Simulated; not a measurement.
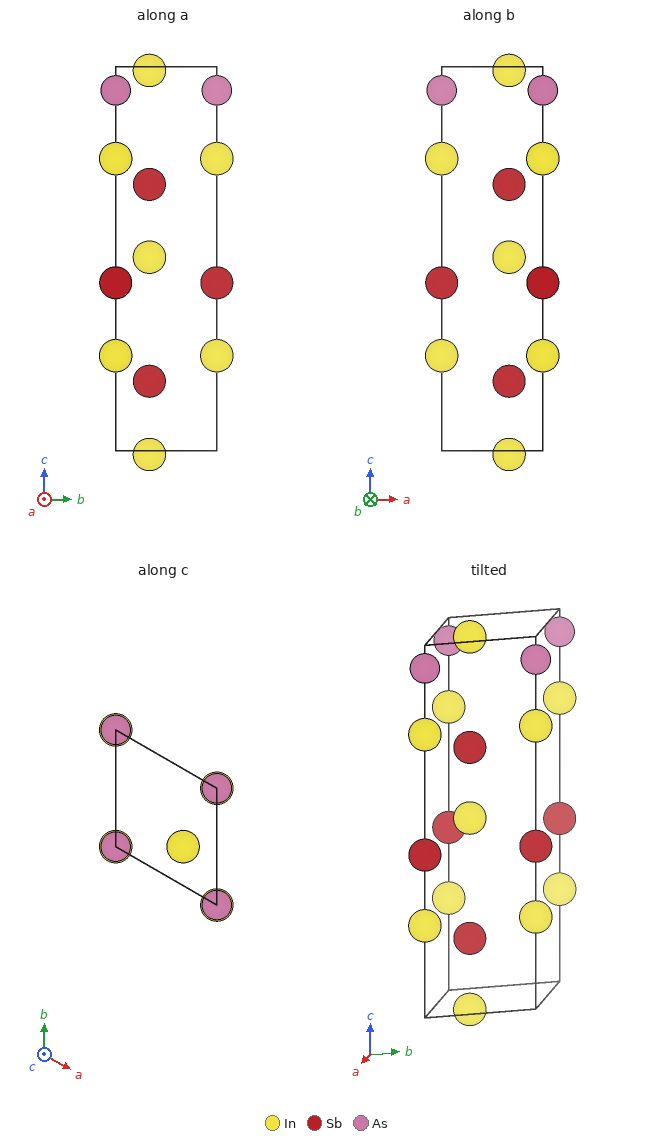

We look at a spheres-only model of the crystal along the a axis, along the b axis, along the c axis and slightly off an axis. Atoms at the boundary of the conventional unit cell (the box) are drawn once for each face, edge or corner they touch.

Lattice parameters: a = 4.604 Å, b = 4.604 Å, c = 15.144 Å, α = 90.00°, β = 90.00°, γ = 120.00°. Put a along x and b in the xy plane.

Convert the drawing into a POSCAR file, with free fractional coordinates to two decimals.

Answer.
```
In Sb As
1.0
     4.604    0.000    0.000
    -2.302    3.987    0.000
     0.000    0.000   15.144
In Sb As
4 3 1
Direct
  0.00 0.00 0.25
  0.00 0.00 0.76
  0.6667 0.3333 0.99
  0.6667 0.3333 0.50
  0.00 0.00 0.44
  0.6667 0.3333 0.18
  0.6667 0.3333 0.69
  0.00 0.00 0.94
```

The cell started as a structure type filled with these elements by a generator (whether the compound takes this form wasn't checked). The final geometry of a relaxation with the program, DFT PBE, scalar-relativistic, plane waves, PAW is shown.

Timing: the PBE cell relaxation behind this (8 atoms in its input) took 41 s on 4 threads of Intel Xeon 6975P-C (Granite Rapids), with a peak memory of 1.4 GiB. The host was shared, and the program was a development build.
